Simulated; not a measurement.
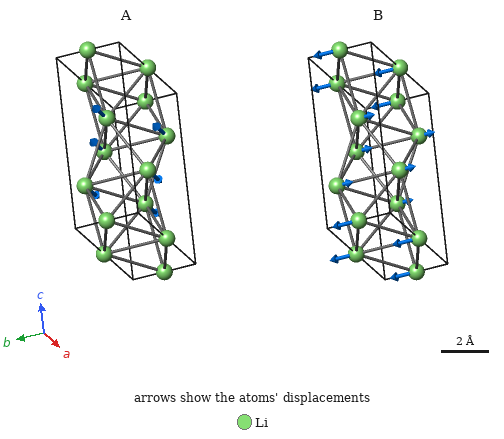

Modes of crystalline Li (a generated structure), space group C2/m (No. 12), at the zone centre. The blue arrows give the relative displacements of the atoms. The picture is a ball-and-stick view of the conventional cell (2 times the calculation's cell), seen from a free direction. Lengths and directions refer to the drawn axes.

All numbers below come from DFT PBE, scalar-relativistic, plane waves, PAW.

The frequencies depend somewhat on the k-mesh and the smearing.

Q: Give the symmetry species and the selection rules of each.

A: A is A_g, Raman-active by symmetry (107 cm⁻¹). B is A_u, infrared-active by symmetry (106 cm⁻¹). The crystal has a centre of inversion, so no mode is both. In a metal the free carriers screen the infrared response.

Time and hardware: the PBE phonon run behind this took 2 min of wall time on one thread of Arm Neoverse V2, with a peak memory of 1.1 GiB. The host was shared, so the time is rough. The program was a development build.
